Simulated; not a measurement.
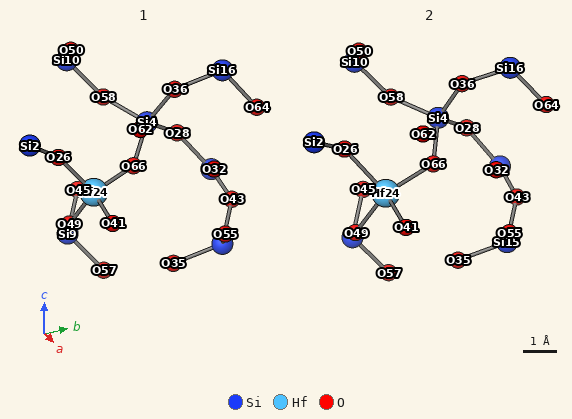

Two geometries of a defect cell of composition Si$_{23}$HfO$_{48}$, drawn at one scale. One is the start of a relaxation, the other its converged end. Style: ball-and-stick. Shown: the atoms within 4.2 Å of the atom that moves most (axes of the cell of the calculation (origin shifted)), slightly off an axis.

The calculation used DFT, PBEsol, PAW, plane waves. (plane-wave cutoff 420 eV; k-point mesh 1 × 1 × 1; mesh shifted by (0.25, 0.25, 0.25); no spin polarisation; atoms relaxed in a fixed cell; force threshold 0.03 eV/Å; at most 80 steps)

Question: Which geometry has the lower energy?

Answer: Structure 2 is the relaxed one. The largest moves, 0.46 Å, are those of O atoms. By element the largest moves are O 0.46 Å, Si 0.24 Å, Hf 0.20 Å. The cell stays as it was. Among the contacts that change: Hf–O 1.604 → 1.920 Å, Hf–O 1.640 → 1.926 Å, O–Si 1.689 → 1.618 Å, O–Si 1.577 → 1.623 Å. Bond angles that change, for instance: Si–O–Hf 144.8° → 133.9°, Si–O–Si 143.8° → 135.3°, Si–O–Hf 141.7° → 134.1°. After 5 geometry steps the energy has fallen by 10.102 eV per cell of the calculation. The largest force component goes from 17 to 0.0099 eV/Å. The run took 5.2 s on 1 × NVIDIA GB200 with 8 threads of Arm Neoverse-V2, peak memory 1.9 GiB.
